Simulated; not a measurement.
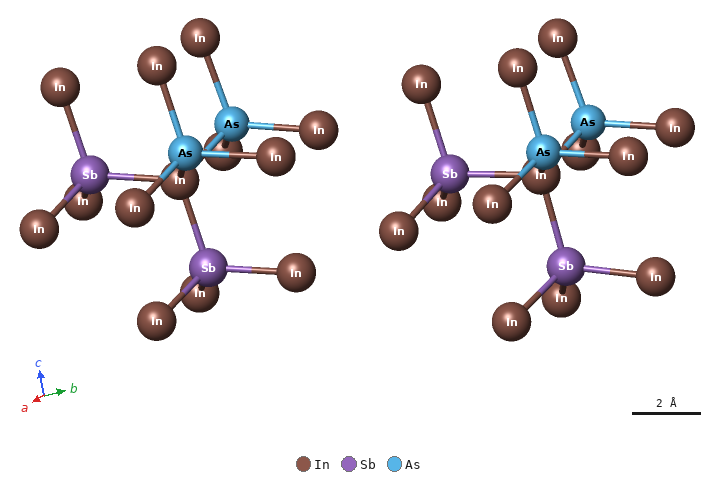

Two geometries of a crystal of In₆₄Sb₄₂As₂₂ (a generated structure, set up in P1), drawn at one scale. One is the start of a relaxation, the other its converged end. The picture is a ball-and-stick view of the atoms within 5.0 Å of the atom that moves most (axes of the cell of the calculation), seen slightly off an axis.

Computed with DFT, PBEsol, PAW, plane waves. (plane-wave cutoff 420 eV; k-point mesh 1 × 1 × 1; mesh shifted by (0.5, 0.5, 0.5); no spin polarisation; cell relaxed at fixed shape; force threshold 0.03 eV/Å; at most 80 steps)

**Which of the two is the end point?**

The right one is the relaxed one. After 4 geometry steps the energy has fallen by 33.1 meV per atom. The largest force component goes from 1.5 to 0.026 eV/Å. The pressure goes from 0.44 to 0.00 GPa. The largest moves, 0.21 Å, are those of In atoms. Largest moves by element: In 0.21 Å, As 0.15 Å, Sb 0.09 Å. The cell doesn't change. Near-neighbour distances that change, for instance: As–In 2.796 → 2.651 Å, As–In 2.830 → 2.691 Å, As–In 2.751 → 2.653 Å, In–Sb 2.754 → 2.847 Å. Bond angles that change, for instance: In–Sb–In 107.3° → 114.4°, As–In–As 108.9° → 115.3°, Sb–In–Sb 109.7° → 103.5°. The space group stays P1 (No. 1).

Cost: the run behind this (128 atoms in its input) took 25 s of wall time on one NVIDIA GB300 GPU, with 8 threads of Arm Neoverse V2. Launch command: `dft run in.yaml --threads 8 --pin off --max-ram 118750MiB --runs-dir r --events-out ev --progress --plain --backend cuda --devices 0,`. The host was shared, and the program was a development build.
